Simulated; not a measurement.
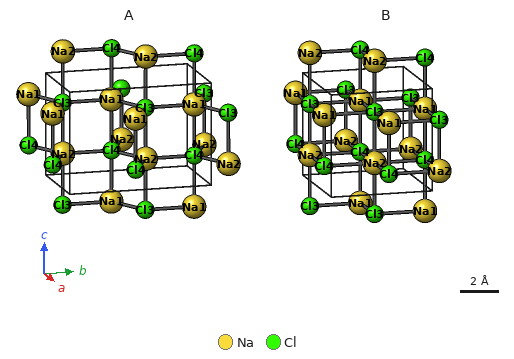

Two geometries of crystalline NaCl (a generated structure, set up in P2_1/m), drawn at one scale. One is the start of a relaxation, the other its converged end. The picture is a ball-and-stick view of the conventional cell (2 times the calculation's cell), seen slightly off an axis. Lengths and directions refer to the drawn axes.

The calculation used an electronic-structure code, DFT PBE+D3(BJ), scalar-relativistic, plane waves, PAW. (plane-wave cutoff 420 eV; k-point mesh 6 × 4 × 6; occupations fixed; no spin polarisation; cell and atoms relaxed; force threshold 0.001 eV/Å; at most 60 steps)

Question: Which one is relaxed?

Answer: Structure B is the relaxed one. The largest moves relative to the cell, 0.44 Å, are those of Na1 and Na2. Na1 goes along +b. Largest moves by element: Na 0.44 Å, Cl 0.43 Å. Cell: a 4.831 → 5.578 Å (+15.5 %), b 7.854 → 5.578 Å (−29.0 %), c 5.577 → 5.578 Å (0.0 %), γ 90.9° → 90.0°. Volume −18.0 %. Near-neighbour distances that change, for instance: Na1–Cl3 5.146 → 2.789 Å, Na1–Cl3 (another image) 2.705 → 2.789 Å. New near contacts form: Na1–Cl3 (5.15 → 2.79 Å), Na2–Cl4 (5.15 → 2.79 Å). Among the angles between lasting bonds that change: Cl3–Na1–Cl3 126.5° → 180.0°, Na1–Cl3–Na1 126.5° → 180.0°, Cl3–Na1–Cl3 118.0° → 90.0°. The space group (tolerance 0.01 Å) goes from P2_1/m (No. 11) to Fm-3m (No. 225). After 17 accepted moves (19 points after the start) the energy has fallen by 0.304 eV per cell of the calculation. Largest force component: 0.00096 eV/Å at the start, under 0.0001 eV/Å at the end. The pressure goes from −0.01 to 0.00 GPa. At 2 points the geometry stayed and the basis and grid were re-selected for the new cell (energy shift of 2.7 meV per cell of the calculation at most each time). The run took 81 s on 1 thread of Intel(R) Xeon(R) Platinum 8488C (Sapphire Rapids), on a shared host, peak memory 0.46 GiB.
